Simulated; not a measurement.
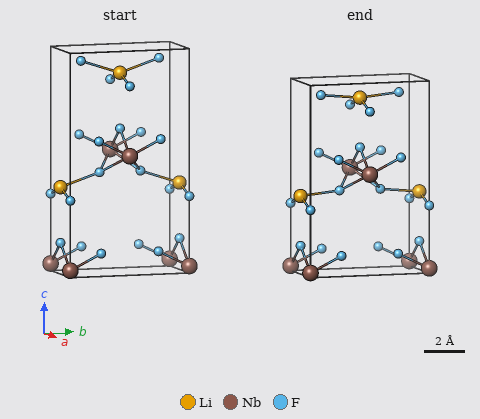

The structure of a crystal of LiNbF6 (built on the LaYMg6-38 type type) before (left) and after (right) a relaxation, at one scale.

The picture is a ball-and-stick view of the conventional cell (2 times the calculation's cell), seen slightly off an axis. Lengths and directions refer to the drawn axes.

Theory: DFT, r2SCAN+rVV10, plane waves, PAW.

The input:
```yaml
crystal:
  lattice:
    - [3.2151319432, 0.0, 0.0]
    - [0.0, 3.182211988, 5.7366184963]
    - [0.0, -3.182211988, 5.7366184963]
  atoms:
    - { symbol: Li, position: [0.5, 0.3875781177, 0.3875781177] }
    - { symbol: Nb, position: [0.0, 1.0311160913, 1.0311160913] }
    - { symbol: F, position: [0.0, 0.8426609458, 0.3615647938] }
    - { symbol: F, position: [0.0, 0.3615647938, 0.8426609458] }
    - { symbol: F, position: [0.0, 0.3429113815, 0.3429113815] }
    - { symbol: F, position: [0.5, 0.7756654544, 0.1191382714] }
    - { symbol: F, position: [0.5, 0.1191382714, 0.7756654544] }
    - { symbol: F, position: [0.5, 0.1393659441, 0.1393659441] }
kpoints:
  mp_grid: { grid: [8, 4, 4] }
hamiltonian:
  xc: r2scan
  dispersion: rvv10
scf:
  occupations: { method: fermi_dirac, width: 0.03 }
relax:
  f_tol: 0.01
  cell: {}
  max_steps: 120
output:
  write_density: true
  write_potential: true
  elf: true
  volumetric_format: npy
```

Command:
```bash
dft run input.yaml --threads 4 --pin off --max-ram 4608MiB --backend cpu --events-out ev --progress --plain --runs-dir out
```

> What changed between the two?

After 13 accepted moves (16 points after the start) the energy has fallen by 8.1 meV per atom. Largest force component: 0.066 eV/Å at the start, 0.0084 eV/Å at the end. Pressure: −0.63 GPa at the start and −0.03 GPa at the end. The line search rejected the trial step at point 3 of the run, counted from 0. The SCF was repeated twice at an unchanged geometry on a basis and grid sized afresh for the cell, which shifted the energy by 2.0 meV per atom at most. The largest moves relative to the cell, 0.20 Å, are those of F6 and F7. F6 goes along −c. By element the largest moves are F 0.20 Å, Li 0.18 Å, Nb 0.06 Å. Cell: a 3.215 → 3.235 Å (+0.6 %), b 6.364 → 6.352 Å (−0.2 %), c 11.473 → 9.832 Å (−14.3 %). Volume −13.9 %. Near-neighbour distances that change, for instance: Li1–F6 2.199 → 2.097 Å, Nb2–Nb2 3.215 → 3.235 Å, Li1–F5 1.687 → 1.705 Å, Nb2–F8 2.031 → 2.021 Å. Among the angles between lasting bonds that change: F6–Li1–F7 143.6° → 168.6°, Li1–F7–Nb2 128.1° → 122.9°, F5–Li1–F6 95.4° → 91.8°. The space group stays Amm2 (No. 38).

Timing: the r2SCAN+rVV10 relaxation behind this (8 atoms in its input) took 3.9 min (wall time) on 4 threads of Arm Neoverse V1, with a peak memory of 0.78 GiB. The host was shared, and the program was a development build.
